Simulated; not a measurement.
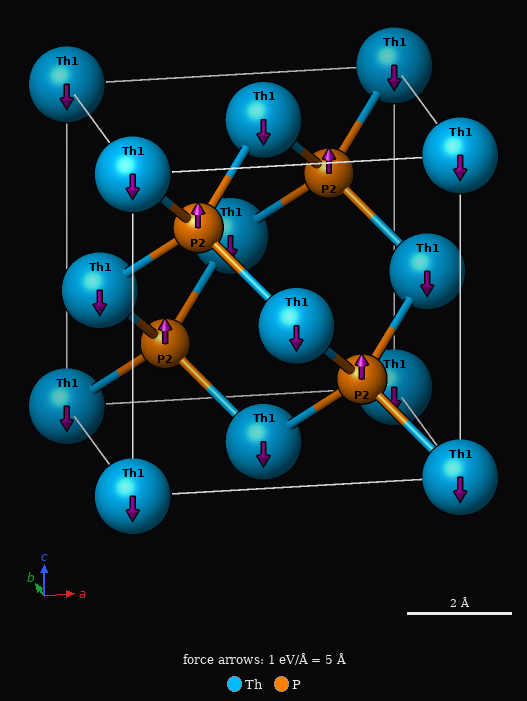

A changed version of crystalline ThP (built on the zincblende type), with the computed forces as purple arrows. Besides, the cell is strained by +0.5 % along [1 1 0], −0.5 % along [1 −1 0], none along the third axis (volume 0.0 %). Style: ball-and-stick. Shown: the conventional cell (4 times the calculation's cell), slightly off an axis. Lengths and directions refer to the drawn axes.

Theory: DFT PBE, scalar-relativistic, plane waves, PAW. Set-up: plane-wave cutoff 420 eV; k-point mesh 10 × 10 × 10; occupations gaussian; smearing width 0.05 eV; no spin polarisation.

Question: How do the forces relate to the distortion?

Answer: The atoms keep their fractional coordinates. No relaxation follows. Among the bonded contacts that change: P–Th 2.788 → 2.778 to 2.797 Å. The space group (tolerance 0.01 Å) goes from F-43m (No. 216) to Imm2 (No. 44). The energy changes by less than 1 meV per atom. Pressure: 0.0 GPa before, 0.0 GPa after. The principal stresses (compression positive) are 0.5 GPa along [1 −1 0], −0.5 GPa along [1 1 0], none along the third axis. The largest forces, 0.11 eV/Å, act on Th1 and P2; on P2 it points along +c. It is metallic before and after.

Wall times with 2 atoms in the input: PBE single point, 5.4 s on 2 threads of Arm Neoverse V1; PBE elastic-constant run, 2.1 min on 2 threads (processor not recorded). This isn't a like-for-like benchmark. Some hosts were shared, and the program was a development build.
